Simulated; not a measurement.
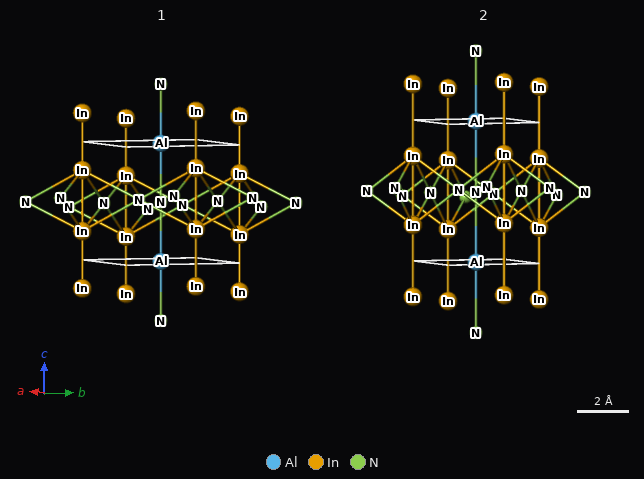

Two geometries of a crystal of AlIn$_{2}$N$_{3}$ (a generated structure, set up in P4/mmm) (coarse preliminary run), drawn at one scale. One is the start of a relaxation, the other its converged end. Style: ball-and-stick. Shown: the cell of the calculation, from a free direction.

All numbers below come from DFT PBE, scalar-relativistic, plane waves, PAW. (plane-wave cutoff 420 eV; k-point mesh 4 × 4 × 4; occupations gaussian; smearing width 0.1 eV; collinear spin; cell and atoms relaxed; force threshold 0.04 eV/Å; at most 70 steps)

Which one is relaxed?

Structure 2 is the relaxed one. The energy falls by 552 meV per atom in 11 accepted moves (14 points after the start). The largest force component goes from 3.7 to 0.013 eV/Å. The pressure goes from −5.22 to 0.02 GPa. The line search rejected the trial step at point 8 of the run, counted from 0. The SCF was repeated twice at an unchanged geometry on a basis and grid sized afresh for the cell, which shifted the energy by 9.8 meV per atom at most. The largest moves relative to the cell, 0.073 Å, are those of In atoms. Al and N stay in place. The volume changes by −23.1 %, with a = b 4.866 → 3.908 Å (−19.7 %), c 4.732 → 5.644 Å (+19.3 %). Near-neighbour distances that change, for instance: In–In 2.293 → 2.880 Å, N–N 2.433 → 1.954 Å, Al–N 2.366 → 2.822 Å, In–N 2.722 → 2.393 Å. The space group stays P4/mmm (No. 123). The program noted that the starting moments weren't kept. The run may lie on a higher electronic state than the lowest, so the end point isn't shown to be the ground-state structure. The run took 6.4 min on 1 thread of Intel(R) Xeon(R) Processor @ 2.50GHz (Skylake/Cascade Lake) (shared host), peak memory 0.6 GiB.
